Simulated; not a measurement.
System: antifluorite-type Li$_{2}$S, space group Fm-3m (No. 225), 3 atoms in the primitive cell, relaxed with r2SCAN.

```cif
data_structure
_symmetry_space_group_name_H-M 'Fm-3m'
_symmetry_Int_Tables_number 225
_cell_length_a 5.6906
_cell_length_b 5.6906
_cell_length_c 5.6906
_cell_angle_alpha 90.000
_cell_angle_beta 90.000
_cell_angle_gamma 90.000
_cell_volume 184.28
loop_
_atom_site_label
_atom_site_type_symbol
_atom_site_symmetry_multiplicity
_atom_site_Wyckoff_symbol
_atom_site_fract_x
_atom_site_fract_y
_atom_site_fract_z
_atom_site_occupancy
S1 S 4 a 0.00000 0.00000 0.00000 1
Li1 Li 8 c 0.25000 0.75000 0.75000 1
```

Level of theory: PBE, built-in PAW set, no spin polarisation, no spin-orbit coupling, 8×8×8 k mesh, 420 eV cutoff.

What does the calculation give for the electronic structure? The path is Γ–X–U|K–Γ–L–W–X.

The material is gapped. The gap along this path is 3.39 eV and indirect, from the valence-band top at Γ to the conduction-band bottom at X; the smallest direct gap is 4.29 eV, at Γ. Three bands meet at the valence-band top at Γ: it is triply degenerate (spin aside). The direct gaps are 4.29 eV at Γ, 7.24 eV at W and 4.81 eV at X. Within the window shown, the tallest peak of the filled states lies 1.2 eV under the valence-band top, at about 3 states per eV and cell.

LDA, GGA and most meta-GGA functionals understate gaps. The cell was built by a generator and needn't be a form met in nature.

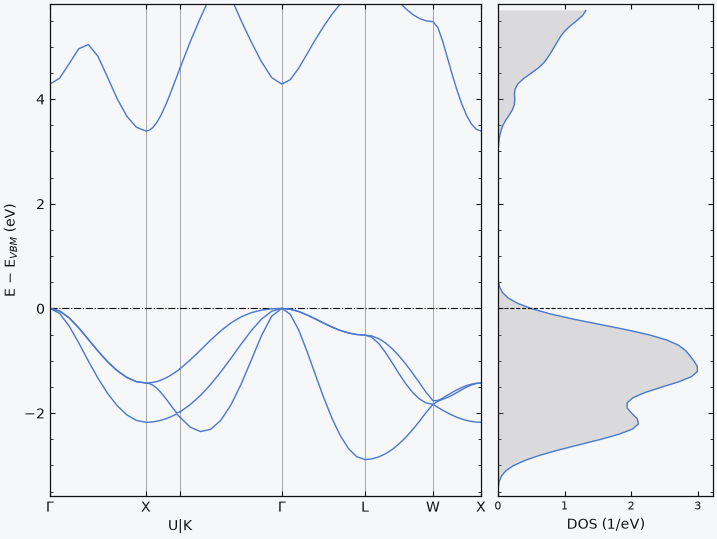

Band structure and density of states. Energies are counted from the top of the valence band. The DOS curve is built from the levels of the k mesh with Gaussians 0.55 eV wide, which also blur the band edges; ripples of that width can come from the mesh.

The PBE band structure behind this (3 atoms in its input) took 0.42 s on 4 threads of Intel Xeon 6975P-C (Granite Rapids). Launch command: `dft run input.yaml --threads 4 --pin off --max-ram 7372MiB --backend cpu --events-out ev --progress --plain --runs-dir out`. The host was shared, and the program was a development build.
